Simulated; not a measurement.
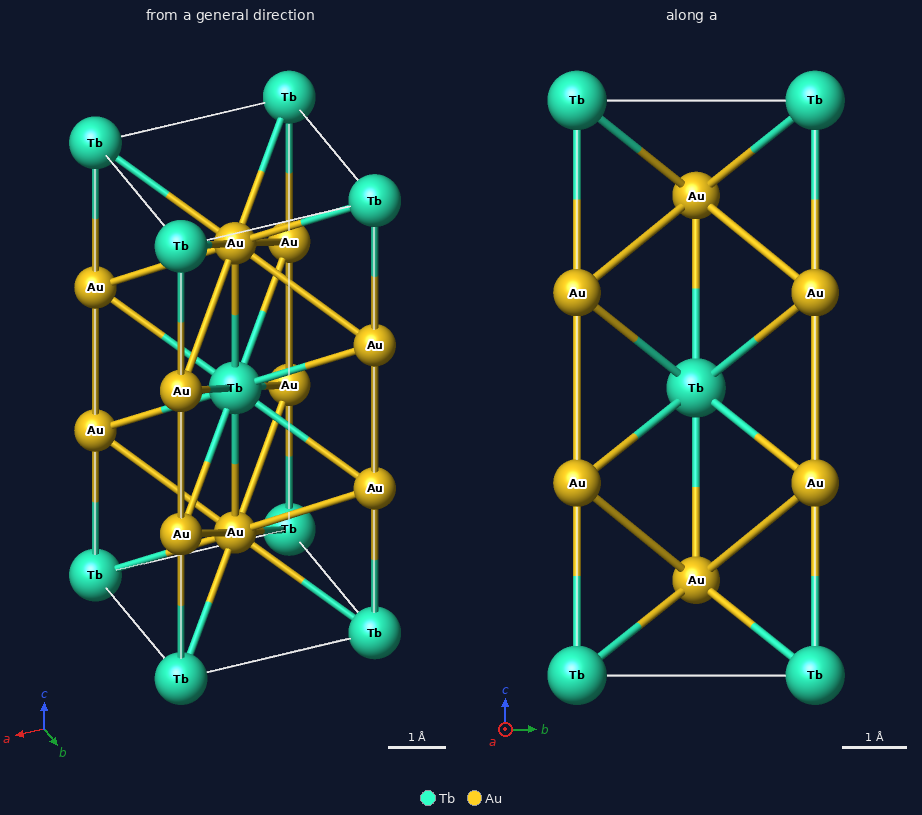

Drawn in the ball-and-stick manner and seen from a general direction and along the a axis. The lines enclose the conventional unit cell; boundary atoms appear with their images.

The lattice constants are a = 3.77 Å, b = 3.77 Å, c = 9.10 Å, α = 90.00°, β = 90.00°, γ = 90.00°.

Contacts drawn as bonds: Au–Au up to 3.32 Å, Au–Tb up to 3.41 Å (cut-off distances).

What ratio of elements does the structure have?

TbAu2. The cell holds 2 Tb, 4 Au, counting shared atoms by their share.

State the lattice type.

Body-centred tetragonal.

How do the bonded atoms link up through the crystal?

The bonds build a three-dimensional framework.

The initial geometry was a structure type known for this compound. Earlier steps of the study may have refined or changed the cell and positions. It went into a calculation with the program.

Run time: the PBE+U single point behind this (3 atoms in its input) took 2.5 min (wall time) on 2 threads of Arm Neoverse N1. The host was shared with other jobs. The program was a development build.
